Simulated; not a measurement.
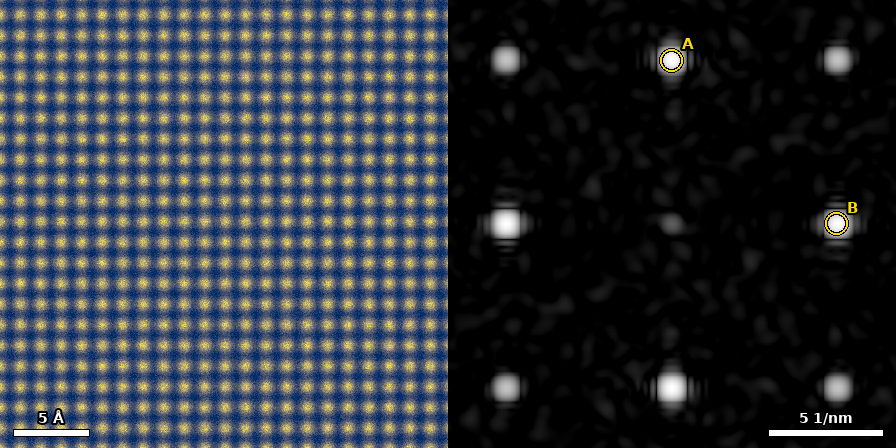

HAADF-like image of a crystal. The image is simulated as a sum over atoms of Z^1.8, blurred by a 0.83 Å probe (no channelling). The probe carries 25 % of its weight in a tail 2.5 times as wide. Shot noise was added.

The right panel is the modulus of the image's Fourier transform on a logarithmic scale.

### Which lattice spacings do the marked spots stand for, and what angle do A and B enclose?

A: 1.4 Å, B: 1.4 Å; A and B enclose about 90°.

The crystal is Pd (Cmcm, No. 63) along [010]; the spots are (0 0 -2) and (200). Model: the geometry given to an electronic-structure calculation, possibly off equilibrium; the starting structure was generated, so it need not be a known form of this composition.

The calculation behind this (2 atoms in its input) needed 88 s of wall time on 2 threads of Arm Neoverse V2. The host was shared with other jobs. The program was a development build.
